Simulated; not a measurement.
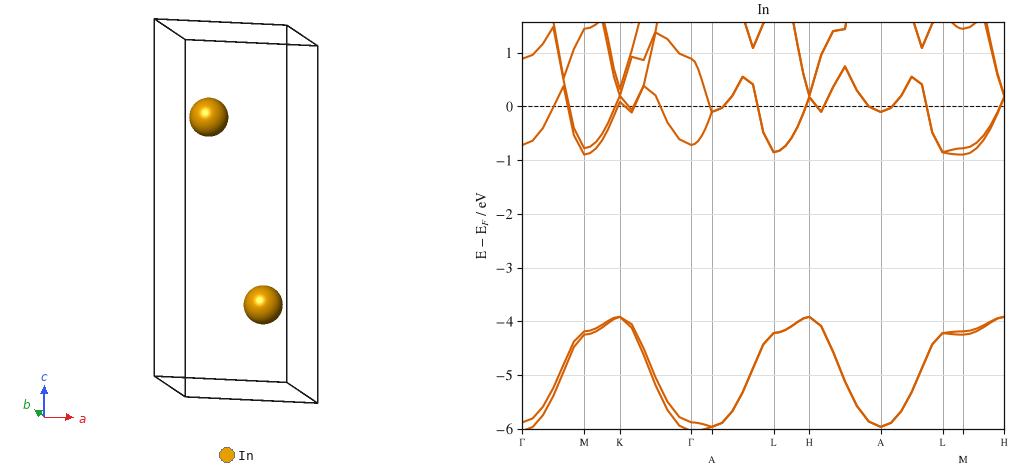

Band structure of In, space group P6_3/mmc (No. 194), 2 atoms in the cell, a structure borrowed from another compound, beside the structure. Computed with an electronic-structure code: DFT with r2SCAN, PAW plane waves, no spin polarisation, 9×9×3 k mesh, Fermi-Dirac smearing of 0.1 eV. Energies are counted from the Fermi level. The path runs straight from each named point to the next. The path has few k points, so lines between them are rough.

A metal: bands cross the Fermi level along this path. At Γ the nearest levels lie 0.72 eV below and 0.89 eV above the Fermi level.

The structure was built from a prototype or by substitution, so it need not be a known phase.

Timing: the run behind this (2 atoms in its input) took 17 s on one thread (processor not recorded). The program was a development build.
